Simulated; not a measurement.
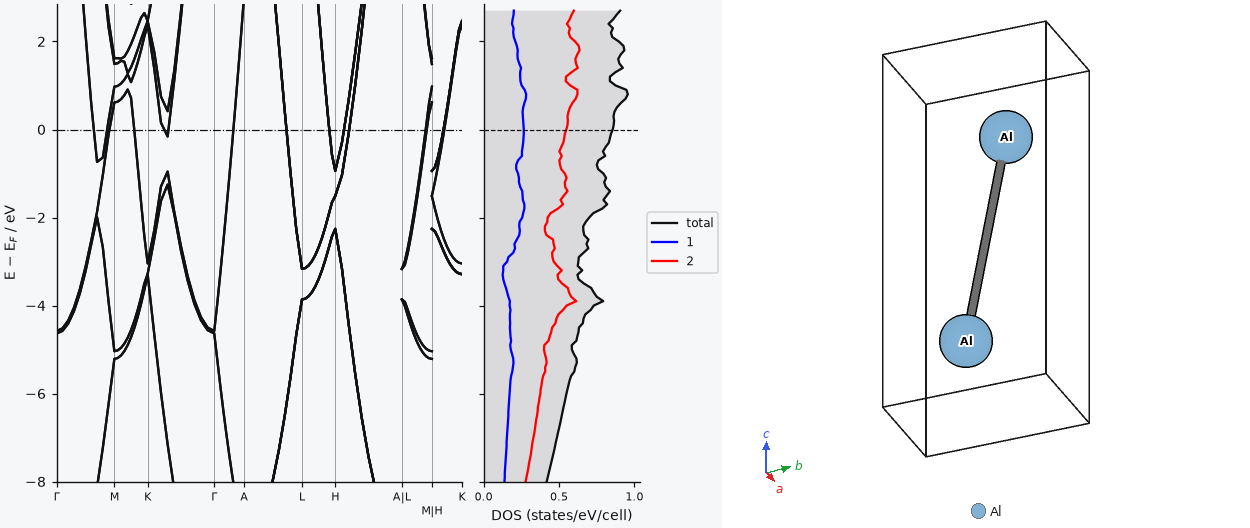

Band structure and density of states, beside the structure. Energies are counted from the Fermi level. The partial curves are projected on Löwdin-orthogonalised atomic shells.

Calculation on Al, space group P6_3/mmc (No. 194), 2 atoms in the cell, hcp type; a = 2.85 Å, b = 2.85 Å, c = 4.73 Å, α = 90.00°, β = 90.00°, γ = 120.00°.

Method: DFT PBE, spin-orbit coupling, plane waves, PAW, 16×16×10 k mesh.

Assign each number in the legend. The candidates: Al 3p, Al 3s.

Answer. 1 is Al 3s; 2 is Al 3p.

Metal, semiconductor or insulator?

Answer. A metal: 8 spinor bands cross the Fermi level along this path (the two partners of a degenerate pair count as two).

Timing: the run behind this (2 atoms in its input, 2 SCF iterations) needed 8.1 s of wall time on 4 threads (processor not recorded). The program was a development build.
